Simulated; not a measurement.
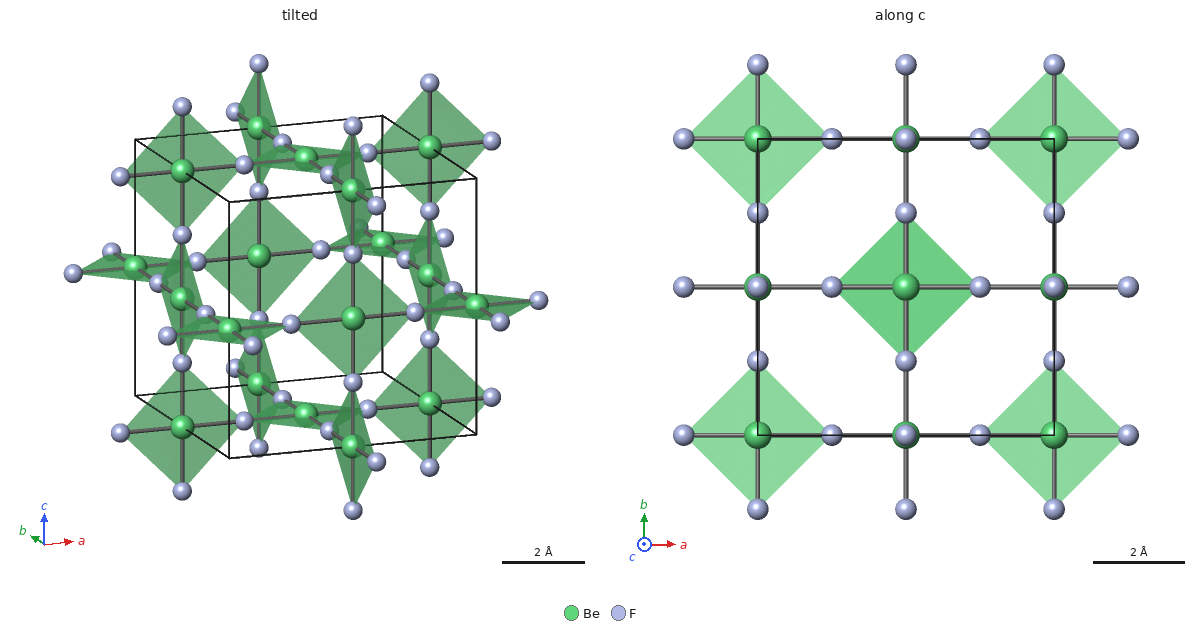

Shown here is a polyhedral view of the crystal, taken slightly off an axis and along the c axis. The box is the conventional unit cell; atoms on or close to its faces, edges and corners are drawn wherever they repeat. Some atoms of the next cells are drawn as well.

BeF$_{2}$, space group Im-3m (No. 229), a = 6.51 Å, b = 6.51 Å, c = 6.51 Å, α = 90.00°, β = 90.00°, γ = 90.00°.

Run with DFT PBE, scalar-relativistic, plane waves, PAW and these settings: an energy cutoff of 420 eV, k-points about 0.23 Å⁻¹ apart, Gaussian smearing of 0.02 eV, no spin polarisation.

Is the electronic structure metallic or gapped?

Answer. An insulator at this level, with a gap of 5.62 eV, indirect; the smallest direct gap is 6.04 eV.

Under what pressure is the structure?

Answer. The computed pressure is 0.0 GPa, close to zero.

The starting point was a structure type filled with these elements by a generator (whether the compound takes this form wasn't checked). Earlier steps of the study may have refined or changed the cell and positions. The program was used for an electronic-structure calculation on it.

Time and hardware: the PBE single point behind this (9 atoms in its input) needed 67 s of wall time on one thread of Arm Neoverse V1, with a peak memory of 0.51 GiB. Command: `dft run input.yaml --threads 1 --pin off --max-ram 2560MiB --backend cpu --events-out ev --progress --plain --runs-dir out`. The host was shared with other jobs. The program was a development build.
